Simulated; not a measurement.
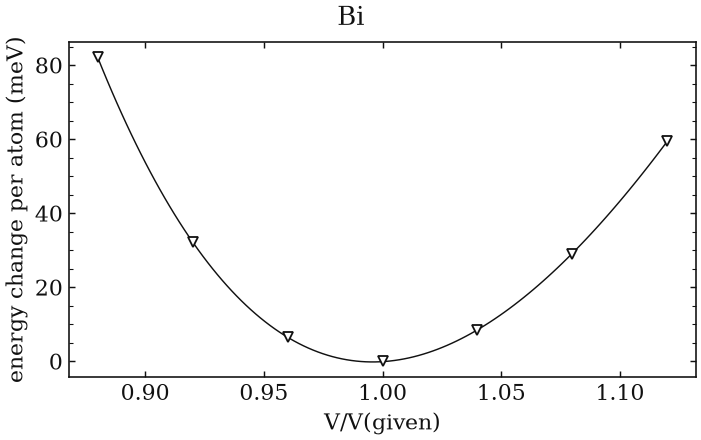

The figure shows the energy change per atom against V/V(given) for Bi, space group Fm-3m (No. 225).

Cell as given: a = 3.582 Å, b = 3.582 Å, c = 3.582 Å, α = 60.00°, β = 60.00°, γ = 60.00°; 1 atom.

Method: plane-wave DFT, scalar-relativistic PAW made under PBE with cores redone for the functional, no dispersion; the given relaxed cell is scaled uniformly, energy at zero smearing counts from the unscaled cell, pressure at the given Fermi-Dirac smearing is positive in compression. Level: revPBE, no spin polarisation.

- wave cutoff: 420 eV
- smearing width: 0.1 eV
- k mesh: 18×18×18

V(given) is 32.51 Å³/atom.

Q: Give the fitted equation-of-state parameters.

A: A third-order Birch–Murnaghan fit gives V0 = 32.38 Å³/atom, B0 = 47.5 GPa and B′ = 4.7.

The computed values:

```csv
V/V(given),energy change per atom (meV)
0.88,82.18
0.92,32.17
0.96,6.55
1.00,0.00
1.04,8.51
1.08,29.13
1.12,59.55
```

Time and hardware: 7 timed runs behind this (revPBE equation of state) took 1.9 to 4 s of wall time each (median 2.6 s), on 2 threads (processor not recorded). The program was a development build.
